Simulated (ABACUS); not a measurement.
## Electronic-structure run, with input and output: TiP (part 2 of 2)

TiP (F-43m, 2 atoms in the cell); Kohn-Sham DFT of a periodic cell, LDA, SG15 ONCV 1.2 PBE, no spin polarisation (ABACUS 3.10.1); cutoff 1142.88 eV, 6×6×6 k-mesh, fermi-dirac of 0.05 eV. The structure was built on a prototype by a generator; it need not be a known phase. It belongs to a series of runs on one base structure; here: functional = LDA.

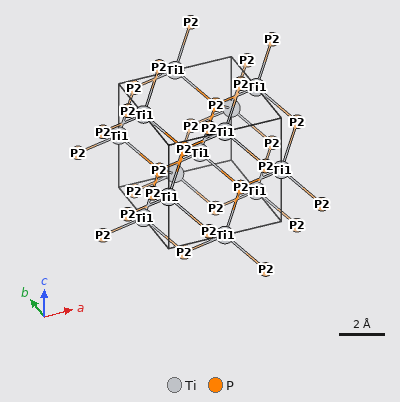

The input geometry (ball-and-stick view of the cell 4 times as large as that of the calculation, set on its symmetry axes, seen at an oblique angle; neighbours outside the cell are drawn fainter; atoms are numbered from 1 in the order of the input). An atom can appear more than once, as a periodic image.

## Log, continued
```
----------------------------------------------------------
 E_KohnSham     -128.4019721073      -1746.9984550969
 E_Harris       -129.3281358781      -1759.5995596609
 E_Fermi        0.5894378964         8.0197140080
----------------------------------------------------------

 PW ALGORITHM --------------- ION=   1  ELEC=   4--------------------------------

 Density error is 0.000437990235107
                          Error Threshold = 8.8776503269e-05
----------------------------------------------------------
     Energy           Rydberg                 eV
----------------------------------------------------------
 E_KohnSham     -128.4037794455      -1747.0230451940
 E_Harris       -128.5499672133      -1749.0120318134
 E_Fermi        0.5773970182         7.8558894563
----------------------------------------------------------

 PW ALGORITHM --------------- ION=   1  ELEC=   5--------------------------------

 Density error is 3.08760516012e-05
                          Error Threshold = 2.57641314769e-06
----------------------------------------------------------
     Energy           Rydberg                 eV
----------------------------------------------------------
 E_KohnSham     -128.4038975076      -1747.0246515110
 E_Harris       -128.3647089484      -1746.4914638095
 E_Fermi        0.5746661105         7.8187335506
----------------------------------------------------------

 PW ALGORITHM --------------- ION=   1  ELEC=   6--------------------------------

 Density error is 5.05313803299e-07
                          Error Threshold = 1.81623832948e-07
----------------------------------------------------------
     Energy           Rydberg                 eV
----------------------------------------------------------
 E_KohnSham     -128.4039017007      -1747.0247085618
 E_Harris       -128.4007395241      -1746.9816849410
 E_Fermi        0.5753401153         7.8279038560
----------------------------------------------------------

 PW ALGORITHM --------------- ION=   1  ELEC=   7--------------------------------

 Density error is 6.41909735035e-08
                          Error Threshold = 2.97243413705e-09
----------------------------------------------------------
     Energy           Rydberg                 eV
----------------------------------------------------------
 E_KohnSham     -128.4039018575      -1747.0247106952
 E_Harris       -128.4050052123      -1747.0397226065
 E_Fermi        0.5754539149         7.8294521790
----------------------------------------------------------

 PW ALGORITHM --------------- ION=   1  ELEC=   8--------------------------------

 Density error is 6.54004986838e-10
                          Error Threshold = 3.77593961785e-10
----------------------------------------------------------
     Energy           Rydberg                 eV
----------------------------------------------------------
 E_KohnSham     -128.4039018656      -1747.0247108053
 E_KS(sigma->0) -128.4032680798      -1747.0160877069
 E_Harris       -128.4038318046      -1747.0237575759
 E_band         -16.1042566875       -219.1096530043
 E_one_elec     -62.6527668321       -852.4346243821
 E_Hartree      34.6326224158        471.2010015372
 E_xc           -17.3369608421       -235.8814534549
 E_Ewald        -83.0455290356       -1129.8923883087
 E_entropy(-TS) -0.0012675716        -0.0172461968
 E_descf        0.0000000000         0.0000000000
 E_exx          0.0000000000         0.0000000000
 E_Fermi        0.5754291741         7.8291155629
----------------------------------------------------------

 charge density convergence is achieved
 final etot is -1747.0247108 eV
 EFERMI = 7.8291155629 eV
The vacuum level is 10.066791829 eV

 STATE ENERGY(eV) AND OCCUPATIONS    NSPIN == 1
 1/16 kpoint (Cartesian) = 0.0000 0.0000 0.0000 (938 pws)
       1       -49.4365     0.00925926
       2       -25.6172     0.00925926
       3       -25.6172     0.00925926
       4       -25.6172     0.00925926
       5       -3.14749     0.00925926
       6        5.23193     0.00925926
       7        5.23193     0.00925926
       8        5.23193     0.00925926
       9        8.33772    3.53875e-07
      10        8.33772    3.53875e-07
      11        11.4127    6.91493e-34
      12        12.8442    2.54714e-46
      13        12.8442    2.54714e-46
      14        12.8442    2.54714e-46
      15        15.2647    2.40997e-67
      16        15.2647    2.40997e-67
      17        15.2647    2.40997e-67
      18        20.2871        0.00000
      19        20.2871        0.00000

 2/16 kpoint (Cartesian) = 0.11785 0.11785 0.11785 (945 pws)
       1       -49.4359      0.0740741
       2       -25.6275      0.0740741
       3       -25.6187      0.0740741
       4       -25.6187      0.0740741
       5       -2.89721      0.0740741
       6        4.77765      0.0740741
       7        5.32861      0.0740741
       8        5.32861      0.0740741
       9        8.27539    9.84807e-06
      10        8.27539    9.84807e-06
      11        11.2283    2.21269e-31
      12        12.4682    3.75661e-42
      13        12.4682    3.75661e-42
      14        12.5837    3.73040e-43
      15        15.2034    6.56249e-66
      16        15.7109    2.56821e-70
      17        15.7109    2.56821e-70
      18        19.3041        0.00000
      19        19.3041        0.00000

 3/16 kpoint (Cartesian) = 0.23570 0.23570 0.23570 (951 pws)
       1       -49.4345      0.0740741
       2       -25.6479      0.0740741
       3       -25.6218      0.0740741
       4       -25.6218      0.0740741
       5       -2.32843      0.0740741
       6        4.01333      0.0740741
       7        5.47830      0.0740741
       8        5.47830      0.0740741
       9        8.38308    1.14284e-06
      10        8.38308    1.14284e-06
      11        9.56231    6.53604e-17
      12        11.5645    2.66035e-34
      13        11.5645    2.66035e-34
      14        13.1243    7.52611e-48
      15        15.9222    3.74999e-72
      16        16.1474    4.15070e-74
      17        16.1474    4.15070e-74
      18        19.7597        0.00000
      19        19.7597        0.00000

 4/16 kpoint (Cartesian) = 0.35355 0.35355 0.35355 (959 pws)
       1       -49.4339      0.0370370
       2       -25.6581      0.0370370
       3       -25.6233      0.0370370
       4       -25.6233      0.0370370
       5       -1.99621      0.0370370
       6        3.65652      0.0370370
       7        5.52327      0.0370370
       8        5.52327      0.0370370
       9        8.62960    4.12752e-09
      10        8.62960    4.12752e-09
      11        8.80129    1.33171e-10
      12        10.9582    2.45128e-29
      13        10.9582    2.45128e-29
      14        13.0202    3.01710e-47
      15        16.1707    1.30247e-74
      16        16.1707    1.30247e-74
      17        16.9858    1.08215e-81
      18        21.0003        0.00000
      19        21.0003        0.00000

 5/16 kpoint (Cartesian) = 0.0000 0.0000 0.23570 (940 pws)
       1       -49.4356      0.0555556
       2       -25.6275      0.0555556
       3       -25.6209      0.0555556
       4       -25.6209      0.0555556
       5       -2.81349      0.0555556
       6        4.67377      0.0555556
       7        5.36873      0.0555556
       8        5.36873      0.0555556
       9        7.95460     0.00417643
      10        8.49481    9.17518e-08
      11        11.7582    4.13819e-36
      12        11.7582    4.13819e-36
      13        11.8432    7.57074e-37
      14        12.9091    4.17460e-46
      15        14.6439    3.56708e-61
      16        16.3364    7.09536e-76
      17        16.3364    7.09536e-76
      18        17.9204        0.00000
      19        20.0916        0.00000

 6/16 kpoint (Cartesian) = 0.11785 0.11785 0.35355 (949 pws)
       1       -49.4345       0.222222
       2       -25.6426       0.222222
       3       -25.6246       0.222222
       4       -25.6243       0.222222
       5       -2.34600       0.222222
       6        4.15931       0.222222
       7        5.42973       0.222222
       8        5.53629       0.222222
       9        7.84019      0.0988541
      10        8.63605    2.17674e-08
      11        9.93574    1.11905e-19
      12        10.9554    1.55692e-28
      13        11.5257    1.73382e-33
      14        13.6699    4.11535e-52
      15        15.1774    3.31630e-65
      16        16.1666    8.47125e-74
      17        16.9317    1.91664e-80
      18        18.7655        0.00000
      19        20.1765        0.00000

[... levels at 10 further k points ...]

------------------------------------------------------------------------------------------
 TOTAL-FORCE (eV/Angstrom)
------------------------------------------------------------------------------------------
                       Ti1         0.0000000000         0.0000000000         0.0000000000
                        P1         0.0000000000         0.0000000000         0.0000000000
------------------------------------------------------------------------------------------

----------------------------------------------------------------
 TOTAL-STRESS (KBAR)
----------------------------------------------------------------
       -41.7082781870         0.0000000000        -0.0000000000
         0.0000000000       -41.7082781870        -0.0000000000
         0.0000000000        -0.0000000000       -41.7082781870
----------------------------------------------------------------
 TOTAL-PRESSURE: -41.708278 KBAR

 --------------------------------------------
 !FINAL_ETOT_IS -1747.0247108053167722 eV
 --------------------------------------------
```

## Standard output
```
ABACUS v3.10.1

               Atomic-orbital Based Ab-initio Computation at UStc

 dft_functional readin is: pz
 dft_functional in pseudopot file is: PBE
 Please make sure this is what you need
 dft_functional readin is: pz
 dft_functional in pseudopot file is: PBE
 Please make sure this is what you need

%%%%%%%%%%%%%%%%%%%%%%%%%%%%%%%%%%%%%%%%%%%%%%%%%%%%%%%%%%%%%%%%%%%%%%%%%%%%%%%%%%%%%%%%%%%%%%%%%%%%%%%%%
 Warning: the number of valence electrons in pseudopotential > 4 for Ti: [Ar] 3d2 4s2
 Pseudopotentials with additional electrons can yield (more) accurate outcomes, but may be less efficient.
 If you're confident that your chosen pseudopotential is appropriate, you can safely ignore this warning.
%%%%%%%%%%%%%%%%%%%%%%%%%%%%%%%%%%%%%%%%%%%%%%%%%%%%%%%%%%%%%%%%%%%%%%%%%%%%%%%%%%%%%%%%%%%%%%%%%%%%%%%%%

 UNIFORM GRID DIM        : 45 * 45 * 45
 UNIFORM GRID DIM(BIG)   : 45 * 45 * 45
 ---------------------------------------------------------
 Self-consistent calculations for electrons
 ---------------------------------------------------------
 SPIN    KPOINTS         PROCESSORS  THREADS
 1       16              4           4
 ---------------------------------------------------------
 Use plane wave basis
 ---------------------------------------------------------
 ELEMENT NATOM       XC
 Ti      1
 P       1
 ---------------------------------------------------------
 Initial plane wave basis and FFT box
 ---------------------------------------------------------
 -------------------------------------------
 SELF-CONSISTENT :
 -------------------------------------------
 START CHARGE      : atomic
 ITER       ETOT/eV          EDIFF/eV         DRHO
 DA1     -1.74468588e+03   0.00000000e+00   3.1854e-01
 DA2     -1.74485929e+03  -1.73411094e-01   8.2605e-01
 DA3     -1.74699846e+03  -2.13916267e+00   1.5092e-02
 DA4     -1.74702305e+03  -2.45900971e-02   4.3799e-04
 DA5     -1.74702465e+03  -1.60631693e-03   3.0876e-05
 DA6     -1.74702471e+03  -5.70508185e-05   5.0531e-07
 DA7     -1.74702471e+03  -2.13345174e-06   6.4191e-08
 DA8     -1.74702471e+03  -1.10070650e-07   6.5400e-10
----------------------------------------------------------------
 TOTAL-STRESS (KBAR)
----------------------------------------------------------------
       -41.7082781870         0.0000000000        -0.0000000000
         0.0000000000       -41.7082781870        -0.0000000000
         0.0000000000        -0.0000000000       -41.7082781870
----------------------------------------------------------------
 TOTAL-PRESSURE: -41.708278 KBAR
```

This output came from the following input.

## Input
```
INPUT_PARAMETERS
suffix              TiP
calculation         scf
basis_type          pw
pseudo_dir          ./
symmetry            1
dft_functional      pz
ecutwfc             84
pseudo_rcut         7
nspin               1
nbands              19
ks_solver           dav
smearing_method     fd
smearing_sigma      0.00367493
scf_thr             1e-08
scf_nmax            100
mixing_type         broyden
mixing_beta         0.7
cal_force           1
cal_stress          1
out_chg             1
out_pot             2
out_elf             1
```

## File STRU
```
ATOMIC_SPECIES
Ti 47.8670 Ti_ONCV_PBE-1.2.upf
P 30.9738 P_ONCV_PBE-1.2.upf

LATTICE_CONSTANT
7.4169235160

LATTICE_VECTORS
0.0000000000 0.7071067812 0.7071067812
0.7071067812 0.0000000000 0.7071067812
0.7071067812 0.7071067812 0.0000000000

ATOMIC_POSITIONS
Cartesian

Ti
0.0
1
0.7071067812 0.7071067812 0.7071067812 1 1 1

P
0.0
1
0.3535533906 0.3535533906 0.3535533906 1 1 1
```

## File KPT
```
K_POINTS
0
Gamma
6 6 6 0 0 0
```

Command:
```bash
OMP_NUM_THREADS=1 mpirun -np 4 abacus > log
```

## Results in brief

```csv
quantity,value
outcome,converged
space group (tolerance 0.01 Å),F-43m (216)
electrons treated,17
free energy,−1747.0247 eV
Fermi energy,7.829 eV
gap on the k-point mesh,none (metallic)
pressure,−4.17 GPa
largest force (length of the vector),under 0.001 eV/Å
hardware,"4 threads of AMD EPYC 7571, 16 GiB of memory available, shared host"
```
